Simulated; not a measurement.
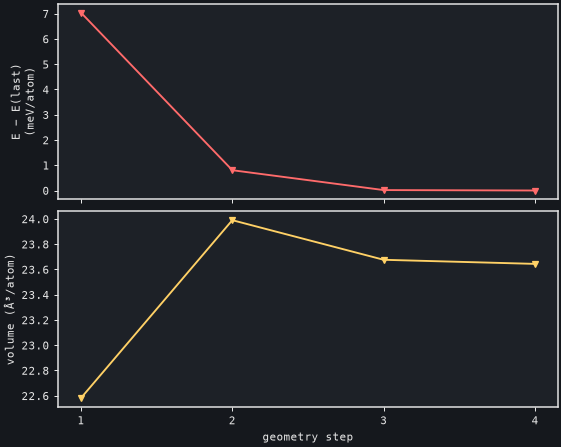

History of a geometry optimisation. CuI (Fm-3m, 2 atoms in the cell); DFT, PBE, plane waves, PAW; cutoff 420 eV, 8×8×8 k-mesh, Fermi–Dirac smearing of 0.02 eV. Atoms and cell relax. A closing SCF on a freshly chosen basis isn't drawn.

The optimisation met its thresholds at geometry 4, counting the start as the first. The energy fell by about 7 meV/atom from the first step to the last. All forces vanish by symmetry, so only the cell moves. The volume grows from 22.6 to 23.6 Å³ per atom (+5 %), overshooting to 24.0 at step 2.

Timing: the PBE relaxation behind this (2 atoms in its input) took 3 s of wall time on 2 threads (processor not recorded). The program was a development build.
